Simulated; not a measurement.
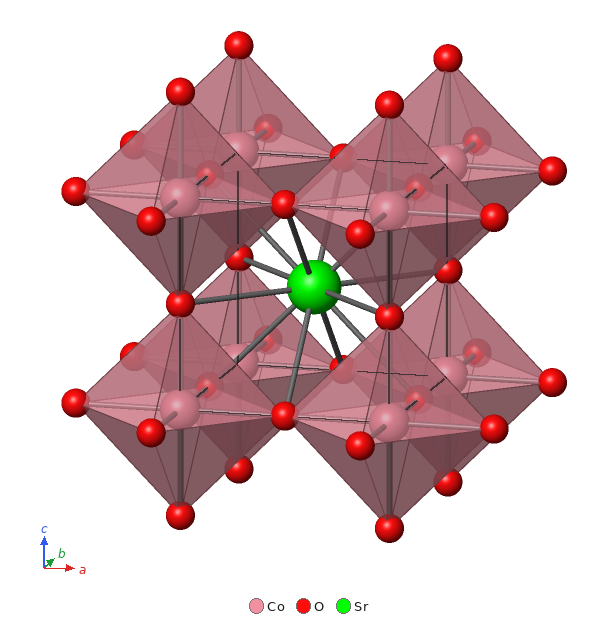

We look at a polyhedral model of the crystal slightly off an axis. The wireframe shows the conventional unit cell. Some atoms of the next cells are drawn as well. Cell: a = 3.75 Å, b = 3.75 Å, c = 3.75 Å, α = 90.00°, β = 90.00°, γ = 90.00°.

Where the cell comes from: a generated cell, made by putting these elements into a known structure type (the compound may or may not exist in this form). No relaxation was applied. It went into a calculation with the program.

Question: What structure is drawn here?

Answer: The stoichiometry is SrCoO₃. The atoms follow space group Pm-3m (No. 221); the Bravais lattice is primitive cubic. Type of structure: cubic perovskite. The cell comprises 1 formula unit: 1 Sr, 1 Co, 3 O. The polyhedra are CoO6 octahedra; they share corners. Each Co atom is coordinated by six O in an octahedral arrangement at about 1.9 Å. Around each O lie four Sr and two Co in a distorted octahedral arrangement (about 2.7 Å to Sr, 1.9 Å to Co). Sr is coordinated by twelve O in a cuboctahedral arrangement at about 2.7 Å.

Theory: DFT, PAW plane waves, PBE. Numerical settings: an energy cutoff of 420 eV, k-points about 0.24 Å⁻¹ apart, Fermi-Dirac smearing of 0.051 eV, collinear spins.

Question: Which atoms carry magnetic moments in this run, and how do they order?

Answer: The state reached is ferromagnetic. Sizes: Co 1.7 μB; net moment 4.8 μB in the run's cell of 10 atoms.

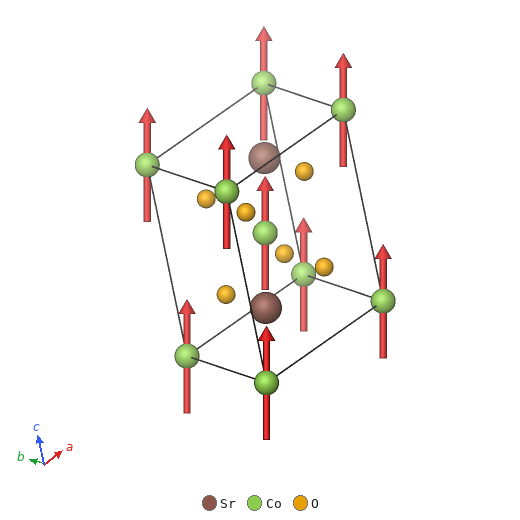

Site moments above 0.25 μB as arrows, small induced ones on non-metal atoms left out (red along the largest or up, blue against, purple across). The run's cell of 10 atoms is drawn, so axes and origin can differ from the first picture.

Question: What is the electronic character?

Answer: A metal: bands cross the Fermi level.

Question: What net charge does each kind of atom have (Bader)?

Answer: Sr +1.59 e; Co +1.58 e; O -1.05 e.

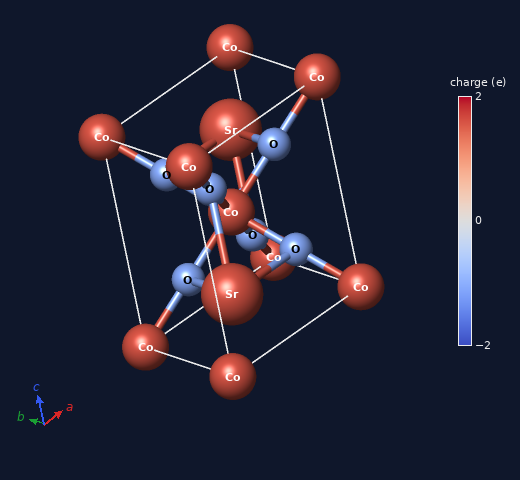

The atoms coloured by those charges. The run's cell of 10 atoms is drawn, so axes and origin can differ from the first picture.

Question: Do the forces and the stress vanish for this geometry?

Answer: No. All forces vanish to within 0.01 eV/Å. The pressure is 10.3 GPa, so the cell would expand.

Timing: the run behind this (10 atoms in its input) took 60 s of wall time on 2 threads of Arm Neoverse V1, with a peak memory of 0.69 GiB. Command: `dft run input.yaml --threads 2 --pin off --max-ram 5120MiB --backend cpu --events-out ev --progress --plain --runs-dir out`. The host was shared, and the program was a development build.
